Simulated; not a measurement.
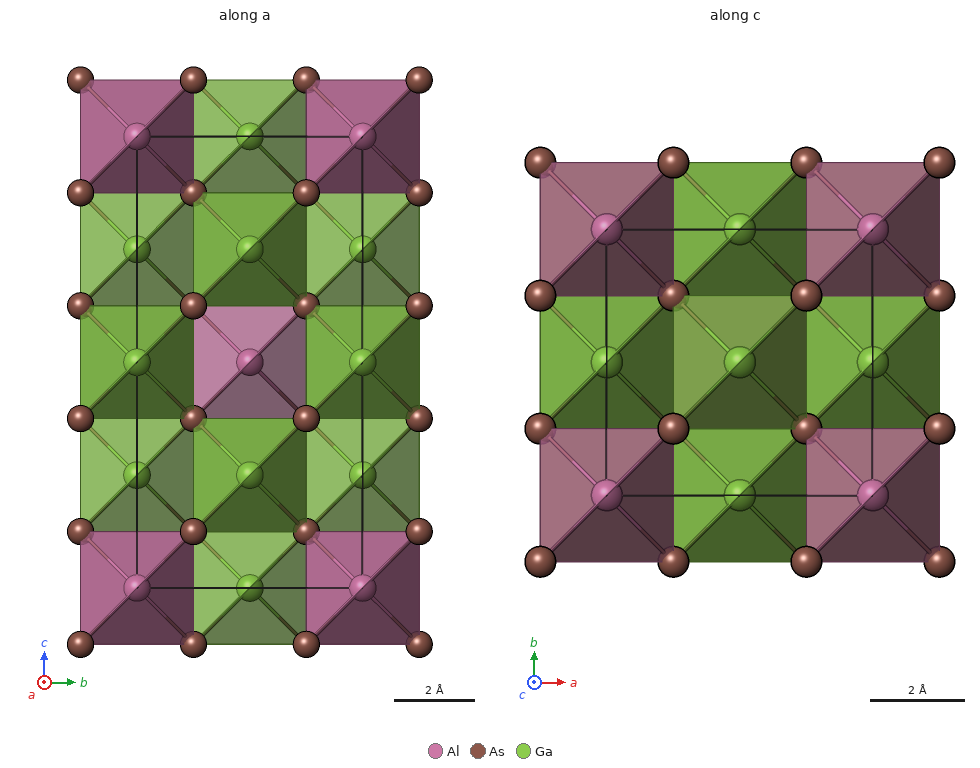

This polyhedral model is shown along the a axis and along the c axis. The outline marks the conventional unit cell. A few atoms beyond the faces are included.

AlGa₃As₄, space group I-42m (No. 121), a = 5.67 Å, b = 5.67 Å, c = 11.34 Å, α = 90.00°, β = 90.00°, γ = 90.00°.

Calculation details: difference of finished runs, DFT, PBE with spin-orbit coupling, plane waves, PAW; a basis cut at 420 eV.

> What is the electronic character?

A semiconductor at this level, with a gap of 0.72 eV.

Provenance: a structure type filled with these elements by a generator (whether the compound takes this form wasn't checked). Earlier steps of the study, as a rule a relaxation of our own, may have changed the cell and positions, so they can lie some per cent off the listed ones. A calculation with the program used it as input.
